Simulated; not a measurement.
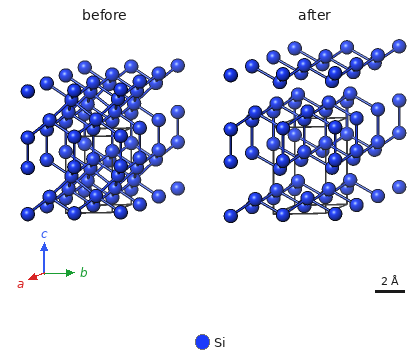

The structure of crystalline Si (a generated structure, set up in P-3m1) (coarse preliminary run) before (left) and after (right) a relaxation, at one scale.

Style: ball-and-stick. Shown: the cell of the calculation, repeated 3 × 2 × 2 with one cell outlined, slightly off an axis.

Computed with DFT PBE, scalar-relativistic, plane waves, PAW. Settings: plane-wave cutoff 420 eV; k-point mesh 6 × 6 × 4; occupations gaussian; smearing width 0.1 eV; no spin polarisation; cell and atoms relaxed; force threshold 0.04 eV/Å; at most 70 steps.

Q: Describe what moved and what it gained.

A: After 7 accepted moves (10 points after the start) the energy has fallen by 2.889 eV per cell of the calculation. Largest force component: 1.9 eV/Å at the start, 0.013 eV/Å at the end. The pressure goes from 55.10 to −0.01 GPa. The line search rejected the trial step at point 5 of the run, counted from 0. At 2 points the geometry stayed and the basis and grid were re-selected for the new cell (energy shift of 28.7 meV per cell of the calculation at most each time). The largest moves relative to the cell, 0.26 Å, are those of Si atoms. The drawn cell changes as follows: a = b 3.326 → 3.735 Å (+12.3 %), c 5.541 → 6.274 Å (+13.2 %); the volume changes by +42.8 %. Among the contacts that change: Si–Si 3.005 → 3.647 Å, Si–Si 2.302 → 2.916 Å, Si–Si 2.184 → 2.368 Å. Bond angles that change, for instance: Si–Si–Si 99.1° → 104.1°, Si–Si–Si 118.5° → 114.4°. The space group stays P-3m1 (No. 164). Cost: 14 s on 1 thread of Arm Neoverse V1, on a shared host, peak memory 0.32 GiB.
